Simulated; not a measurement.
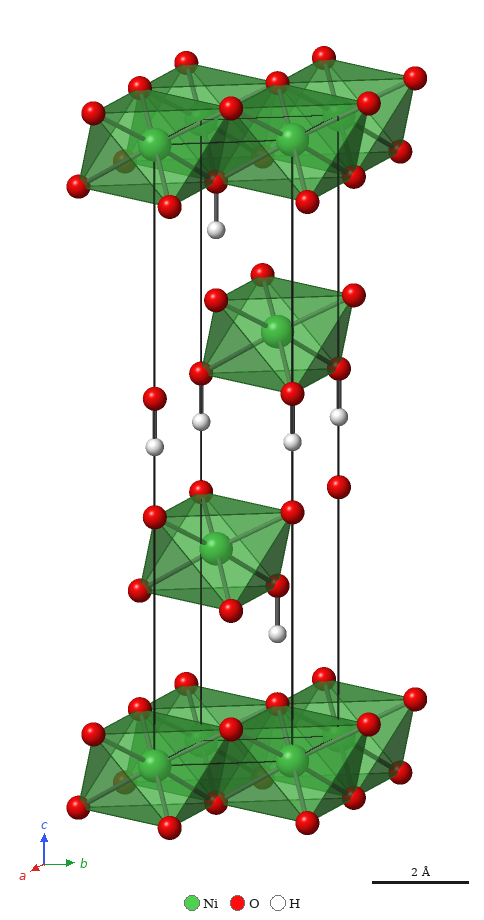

This polyhedral model is shown slightly off an axis. The lines enclose the conventional unit cell; boundary atoms appear with their images. Some atoms of the next cells are drawn as well. Cell: a = 2.94 Å, b = 2.94 Å, c = 13.26 Å, α = 90.00°, β = 90.00°, γ = 120.00°.

Provenance: a generated cell, made by putting these elements into a known structure type (the compound may or may not exist in this form); not relaxed. It was run through an electronic-structure code as a DFT input.

### Summary of the structure:

Its composition is NiHO₂. The structure has R3m (No. 160) symmetry and a rhombohedral (trigonal R) lattice. Atoms per cell: 12 (3 Ni, 3 H, 6 O). The polyhedra are NiO6 octahedra; they share edges. About every Ni there are six O in a distorted octahedral arrangement at about 1.9 to 2.0 Å. H bonds to one O at about 1.0 Å. O takes two kinds of site: 3a with three Ni in a trigonal pyramidal arrangement at about 1.9 Å; 3a with three Ni and one H in a distorted tetrahedral arrangement (about 2.0 Å to Ni, 1.0 Å to H). The bonds build NiHO2 layers parallel to (001).

Calculation details: unnamed code, DFT, PAW plane waves, r2SCAN; plane waves up to 500 eV, k-points about 0.36 Å⁻¹ apart, Fermi-Dirac smearing of 0.1 eV, collinear spins.

### Which atoms carry magnetic moments in this run, and how do they order?

The state reached is ferromagnetic. Sizes: Ni 1.0 μB; net moment 2.0 μB in the run's cell of 8 atoms.

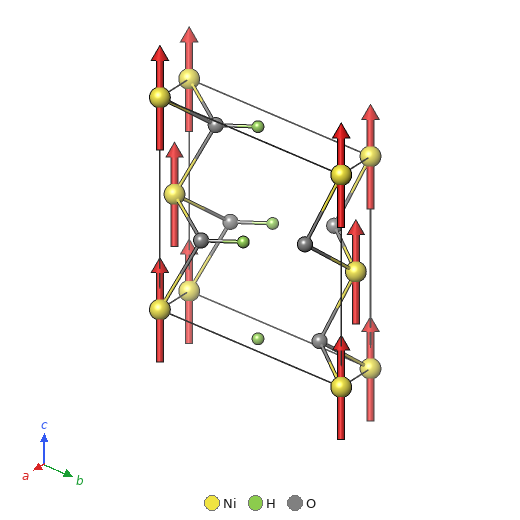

Site moments above 0.25 μB as arrows, small induced ones on non-metal atoms left out (red along the largest or up, blue against, purple across). The run's cell of 8 atoms is drawn in a reduced setting, so axes and origin can differ from the first picture.

### How large a gap does the method give, if there is one?

A metal: bands cross the Fermi level.

### How are the electrons shared out in a Bader analysis?

Ni +1.46 e; H +0.65 e; O -1.12 to -0.98 e.

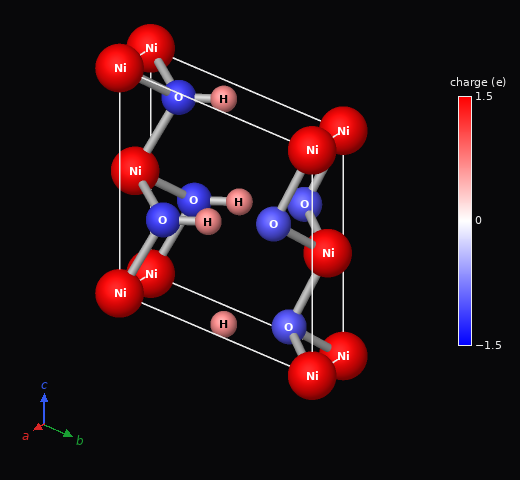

The atoms coloured by those charges. The run's cell of 8 atoms is drawn in a reduced setting, so axes and origin can differ from the first picture.

### Is this an equilibrium geometry for the method given?

No. The largest force is 0.69 eV/Å, on Ni. The pressure is 0.1 GPa, close to zero. The stress isn't hydrostatic: its largest component is 1.9 GPa in size.

Run time: the run behind this (8 atoms in its input) took 2.4 min on one thread (processor not recorded). The program was a development build.
